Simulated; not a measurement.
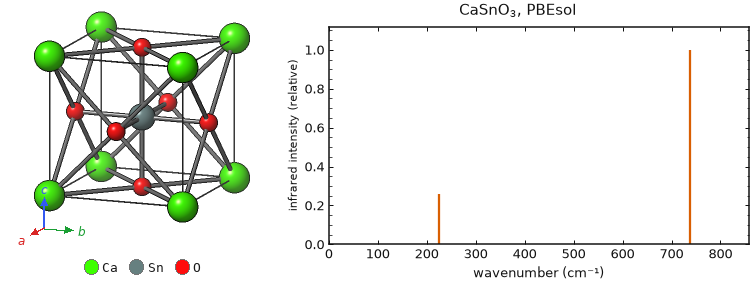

**Figure.** Infrared spectrum of the zone-centre phonons for CaSnO₃, space group Pm-3m (No. 221) (cell built by us, not taken from a database). The spectrum is scaled to its strongest line. These are zero-field (TO) frequencies; inactive modes don't show. Modes with imaginary frequency are left out of the spectrum. The conventional cell is drawn beside the plot.

Three modes are imaginary, the softest at 143.0i cm⁻¹, so the structure is dynamically unstable. The strongest infrared line is at 738.6 cm⁻¹, followed by 224.3 (26 % of it).

Calculation: perturbation theory at the zone centre of a relaxed insulator, optical modes (intensities summed over a level), dielectric tensors and Born charges, a negative frequency is imaginary, spin-unpolarised plane waves. Level: PBEsol.

- periodic directions: 3
- potentials: PAW
- wave cutoff: 420 eV
- k mesh: 6×6×6

Structure:
```cif
data_structure
_symmetry_space_group_name_H-M 'P 1'
_symmetry_Int_Tables_number 1
_cell_length_a 4.0193
_cell_length_b 4.0193
_cell_length_c 4.0193
_cell_angle_alpha 90.000
_cell_angle_beta 90.000
_cell_angle_gamma 90.000
_cell_volume 64.93
loop_
_atom_site_label
_atom_site_type_symbol
_atom_site_fract_x
_atom_site_fract_y
_atom_site_fract_z
_atom_site_occupancy
Ca1 Ca 0.00000 0.00000 0.00000 1
Sn1 Sn 0.50000 0.50000 0.50000 1
O1 O 0.50000 0.50000 0.00000 1
O2 O 0.50000 0.00000 0.50000 1
O3 O 0.00000 0.50000 0.50000 1
```

Note: response not fully shown to be converged on the k mesh.

Input of the run:
```
crystal:
  lattice:
    - [4.0193107201, 0.0, 0.0]
    - [0.0, 4.0193107201, 0.0]
    - [0.0, 0.0, 4.0193107201]
  atoms:
    - { symbol: Ca, position: [0.0, 0.0, 0.0] }
    - { symbol: Sn, position: [0.5, 0.5, 0.5] }
    - { symbol: O, position: [0.5, 0.5, 0.0] }
    - { symbol: O, position: [0.5, 0.0, 0.5] }
    - { symbol: O, position: [0.0, 0.5, 0.5] }
kpoints:
  mp_grid: { grid: [6, 6, 6] }
hamiltonian:
  xc: pbesol
scf:
  occupations: { method: fixed }
phonons:
  method: dfpt
  dielectric: true
  qpoints: [[0, 0, 0]]
  rigid_motions: translations
```

Command:
```bash
dft run input.yaml --threads 2 --pin off --max-ram 20275MiB --backend cpu --events-out ev --progress --plain --runs-dir out
```

The PBEsol phonon run behind this took 39 s of wall time on 2 threads of AMD EPYC 7R13 (Zen 3), with a peak memory of 1 GiB. The host was shared, so the time is rough. The program was a development build.
